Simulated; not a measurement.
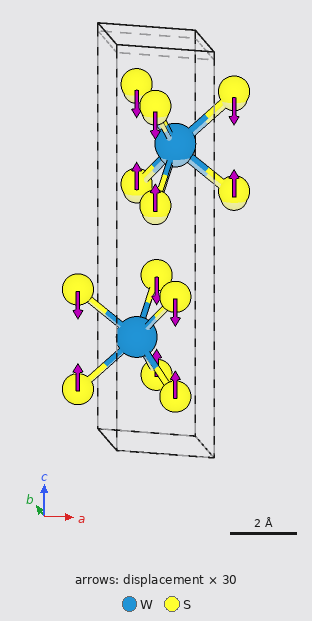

Solid WS$_{2}$ (built on the 2H (MoS2) bulk type), drawn pale, and a changed version of it, drawn solid. The purple arrows show how the atoms are displaced (without the part that the change of the cell carries along), magnified 30 times. Besides, the cell is strained by +2.0 % along c and none across it (volume +2.0 %). A ball-and-stick model of the cell of the calculation, seen slightly off an axis.

The calculation used an electronic-structure code, DFT, PBE, plane waves, PAW. Settings: plane-wave cutoff 420 eV; k-point mesh 12 × 12 × 2; occupations fermi dirac; smearing width 0.02 eV; no spin polarisation.

Question: Describe the displacements and the computed response.

Answer: The S atoms are displaced by 0.03 Å relative to the cell. No relaxation follows. The space group stays P6_3/mmc (No. 194). Energy change: −4.7 meV per atom. The pressure goes from 3.3 to 2.9 GPa. The principal stresses (compression positive) are 3.4 GPa along c and 2.6 GPa across it. The largest forces, 0.19 eV/Å, act on 4 S atoms of the calculation's cell. The band gap: 1.04 eV before, 1.14 eV after.

Limits of the set-up: without a dispersion correction the spacing of layers or molecules that only dispersion holds together is unreliable.

Of two timed runs behind this (PBE single point; inputs of 6 atoms), the shorter needed 2.7 s of wall time and the longer 3 s, on 2 threads of AMD EPYC 7R13 (Zen 3). Launch command: `dft run input.yaml --threads 2 --pin off --max-ram 28569MiB --backend cpu --events-out ev --progress --plain --runs-dir out`. The hosts were shared with other jobs. The program was a development build.
